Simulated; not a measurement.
Structure (in its standard cell), the geometry relaxed with the program, DFT PBE, scalar-relativistic, plane waves, PAW; the starting structure was generated, so it need not be a known form of this composition:

Space group Fm-3m (No. 225). a = 6.205 Å, b = 6.205 Å, c = 6.205 Å, α = 90.00°, β = 90.00°, γ = 90.00°
```json
{"atom": "Y", "site": "4a", "symmetry": "m-3m", "x": "0.0000", "y": "0.0000", "z": "0.0000"}
{"atom": "Sb", "site": "4b", "symmetry": "m-3m", "x": "0.5000", "y": "0.0000", "z": "0.0000"}
```

What does the kinematic electron diffraction pattern along [110] look like at 200 kV (B = 0.5 Å²)?

The spots form a centred rectangular net with both shortest vectors at d = 3.58 Å, 70.5° apart. They are -1 1 -1 (weak) and -1 1 1 (weak). The pattern has symmetry 2mm. The lattice centring (F) removes all reflections that break h + k = 2n, h + l = 2n.

Strongest reflections with d > 1.10 Å, one of each family (|F|² from tabulated Gaussian fits of the electron scattering factors, times a small damping for the curvature of the Ewald sphere):

| hkl | d (Å) | I (strongest = 100) |
| --- | --- | --- |
| 0 0 2 | 3.102 | 100 |
| 2 -2 0 | 2.194 | 54 |
| 2 -2 2 | 1.791 | 35 |
| 0 0 4 | 1.551 | 25 |
| 2 -2 4 | 1.267 | 15 |
| 1 -1 3 | 1.871 | 0 |

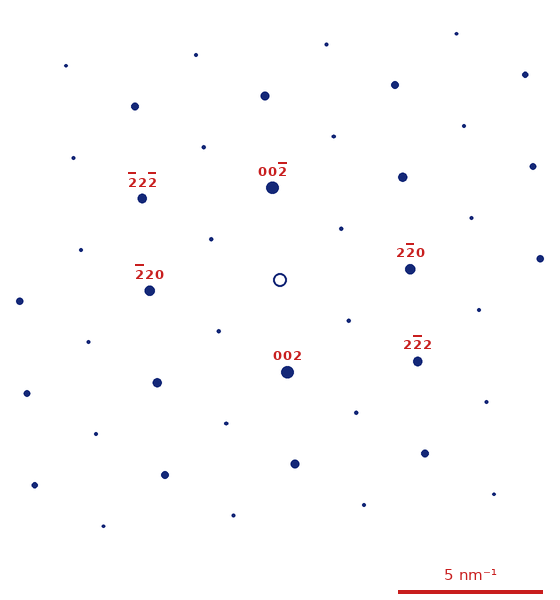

Calculated pattern, seen from the source side with [110] pointing towards the source.

The PBE cell relaxation behind this (6 atoms in its input) took 3 min of wall time on one thread of Arm Neoverse V1, with a peak memory of 0.67 GiB. The command was `dft run input.yaml --threads 1 --pin off --max-ram 2560MiB --backend cpu --events-out ev --progress --plain --runs-dir out`. The host was shared, so the time is rough. The program was a development build.
